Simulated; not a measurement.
Consider this structure, Mo.

Space group R-3m:H (No. 166). a = 3.001 Å, b = 3.001 Å, c = 6.173 Å, α = 90.00°, β = 90.00°, γ = 120.00°
```
atom  site  symmetry       x       y       z
  Mo    3a       -3m  0.0000  0.0000  0.0000
```

It is based on the geometry relaxed with the program, DFT r2SCAN, scalar-relativistic, plane waves, PAW; the starting structure was generated, so it need not be a known form of this composition.

Question: Predict the first 4 clear peaks of the X-ray G(r) with σ = 0.12 Å, and name the atom pairs.

Answer: 1. 2.70 Å: Mo–Mo at 2.69 Å
2. 2.98 Å: Mo–Mo at 3.00 Å
3. 4.03 Å: Mo–Mo at 4.03 Å
4. 4.47 Å: Mo–Mo at 4.47 Å

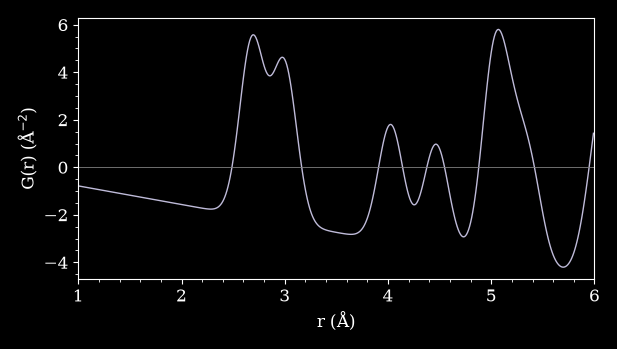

Simulated X-ray pair distribution function, G(r) = R(r)/r − 4πρ₀r, summed over the atomic distances of the structure with each pair weighted by the product of the atomic numbers (X-ray weights at Q = 0); every distance is a Gaussian of σ = 0.12 Å. No termination ripples are included.

The r2SCAN cell relaxation behind this took 85 s (wall time) on one thread (processor not recorded). The program was a development build.
